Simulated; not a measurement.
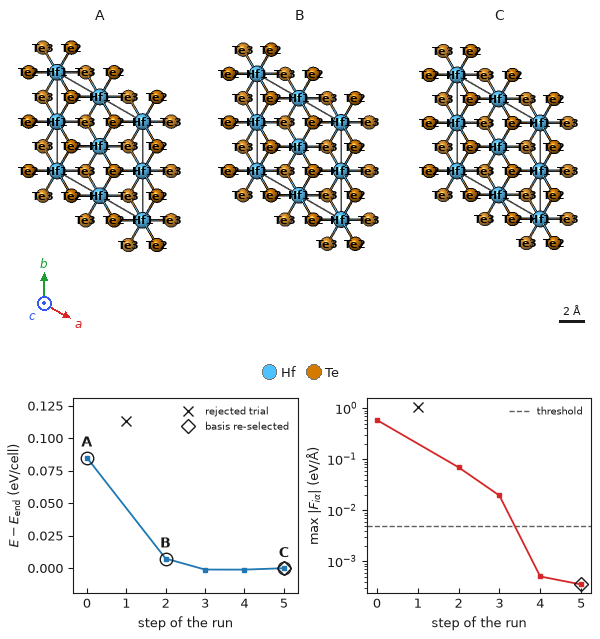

Frames of a relaxation of a slab of composition HfTe2, marked on the history of the run. The picture is a ball-and-stick view of the 2 × 2 repeat of the cell, outlined in the plane, without the vacuum, seen along the c axis.

Computed with an electronic-structure code, DFT, LDA, plane waves, PAW.

Input file:
```yaml
crystal:
  lattice:
    - [3.9681490412, 0.0, 0.0]
    - [-1.9840745206, 3.4365178757, 0.0]
    - [0.0, 0.0, 31.3519144792]
  atoms:
    - { symbol: Hf, position: [0.0, 0.0, 0.2870638093] }
    - { symbol: Te, position: [0.3333333333, 0.6666666667, 0.3437708192] }
    - { symbol: Te, position: [0.6666666667, 0.3333333333, 0.2303567994] }
  periodic: [true, true, false]
kpoints:
  mp_grid: { grid: [6, 6, 1] }
hamiltonian:
  xc: lda
scf:
  occupations: { method: fermi_dirac, width: 0.02 }
relax:
  f_tol: 0.005
  cell: {}
output:
  write_density: true
  write_potential: true
  elf: true
  volumetric_format: npy
```

Launched with:
```bash
dft run input.yaml --threads 4 --pin off --max-ram 7372MiB --backend cpu --events-out ev --progress --plain --runs-dir out
```

**What happens along the run?**

Over 3 accepted moves (5 points after the start) the energy falls by 85.2 meV per cell of the calculation. The largest force component goes from 0.59 to 0.00035 eV/Å. The line search rejected the trial step at point 1 of the run, counted from 0. The SCF was repeated once at an unchanged geometry on a basis and grid sized afresh for the cell, which shifted the energy by 1.1 meV per cell of the calculation at most. The largest moves, 0.019 Å, are those of Te2 and Te3. Te3 goes along the normal (+c). Hf stays in place. In the plane the drawn cell goes a 7.936 → 7.717 Å (−2.8 %), b 7.936 → 7.717 Å (−2.8 %). Among the contacts that change: Hf1–Te2 2.900 → 2.838 Å. From step 0 to 2: Te atoms move most (0.03 Å), energy −77.7 meV per cell of the calculation. From step 2 to 5: energy −7.4 meV per cell of the calculation.

```tsv
step	E − E(0), meV/atom	largest force component, eV/Å	note
0	0.00	0.5874	
1	9.27	1.0719	rejected
2	-25.91	0.0696	
3	-28.73	0.0195	
4	-28.75	0.0005	
5	-28.38	0.0004	same geometry, new basis
```

The LDA relaxation behind this (3 atoms in its input) took 12 s of wall time on 4 threads of AMD EPYC 7R43 (Zen 3), with a peak memory of 0.82 GiB. The host was shared, so the time is rough. The program was a development build.
